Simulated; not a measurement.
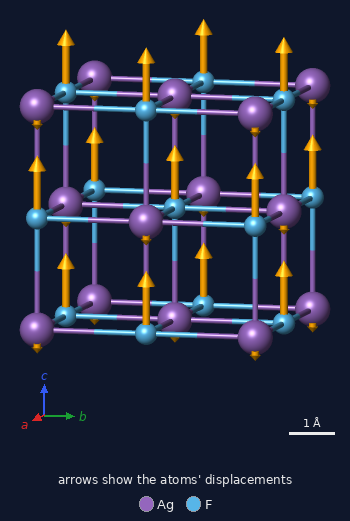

The lowest optical mode of solid AgF (a generated structure) at a fixed volume, space group Fm-3m (No. 225), at the zone centre. The orange arrows give the relative displacements of the atoms. The picture is a ball-and-stick view of the conventional cell (4 times the calculation's cell), seen slightly off an axis. Lengths and directions refer to the drawn axes.

These are results of DFT PBE, scalar-relativistic, plane waves, PAW, not measurements. Set-up: plane-wave cutoff 420 eV; k-point mesh 14 × 14 × 14; occupations fermi dirac; smearing width 0.15 eV; no spin polarisation.

The frequencies depend somewhat on the k-mesh and the smearing.

Question: Is the structure stable against all modes at this point?

Answer: Yes: this softest mode has a real frequency, and so have all others here. That speaks for this wave vector alone: the rest of the zone isn't judged here. This is the T₁u mode (triply degenerate; one member of the set is drawn) at 159 cm⁻¹, the only optical level, infrared-active by symmetry. The F sublattice moves against the Ag sublattice, along c; it stretches short Ag–F bonds (2.51 Å); the kinetic energy is shared as F 85 %, Ag 15 %. In this calculation the crystal has no gap, so free carriers would screen its infrared response.

Cost: the PBE phonon run behind this took 60 s of wall time on one thread of Arm Neoverse N1, with a peak memory of 0.64 GiB. Command: `dft run input.yaml --threads 1 --pin off --max-ram 1228MiB --backend cpu --events-out ev --progress --plain --runs-dir out`. The host was shared with other jobs. The program was a development build.
